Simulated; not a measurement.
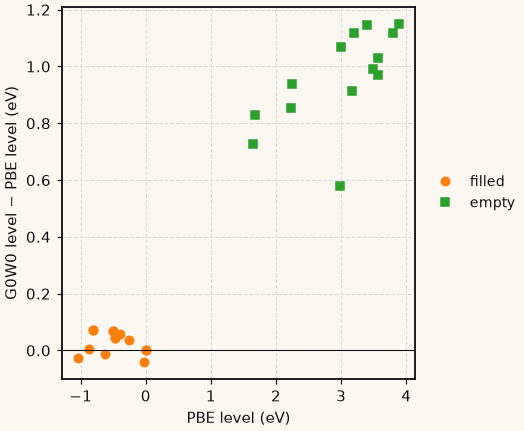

Change of each level from PBE to G0W0 against its PBE energy, both sets counted from their own valence top.

System: zincblende YP, space group F-43m, 2 atoms in the primitive cell, relaxed with r2SCAN; cubic a = 6.290 Å. Starting point: PBE, built-in PAW set, no spin polarisation, no spin-orbit coupling, 4×4×4 k mesh, 420 eV cutoff, fixed occupations. Many-body step: G0W0 with empty bands 185, screening cutoff 120 eV and frequency treatment contour deformation.

> What does G0W0 do to the gap?

Over the k points that were corrected, the smallest gap goes from 1.64 eV in PBE (direct at X) to 2.37 eV in G0W0 (direct at X), a change of +0.73 eV (+44 %).

> What are the quasiparticle weights at the band edges?

The quasiparticle weight (renormalisation factor) lies between 0.71 and 0.77 for the top filled and first empty levels.

> Is the correction a rigid shift of the empty levels?

Counted from the valence top, the lowest empty level moves by +0.73 eV at X, +0.83 eV at W and +0.58 eV at Γ; over the 7 points that were corrected the shifts run from +0.58 to +1.07 eV: a spread of 0.49 eV on a mean of 0.85 eV, so one scissor shift doesn't describe this level. Only two empty levels a point were corrected, so a higher one could drop under them.

| k point | PBE direct gap (eV) | G0W0 direct gap (eV) |
| --- | --- | --- |
| X | 1.64 | 2.37 |
| W | 1.70 | 2.57 |
| Γ | 3.79 | 4.30 |

The k mesh is coarse (spacing up to 0.43 Å⁻¹), so the values aren't converged. The usual form of YP is rocksalt. Bands, cutoffs and mesh are finite, so these values aren't at the basis limit.

Timing: the run behind this (2 atoms in its input) took 32 s (wall time) on 2 threads of Arm Neoverse V1, with a peak memory of 0.48 GiB. Command: `dft run input.yaml --threads 2 --pin off --max-ram 2211MiB --backend cpu --events-out ev --progress --plain --runs-dir out`. The host was shared with other jobs. The program was a development build.
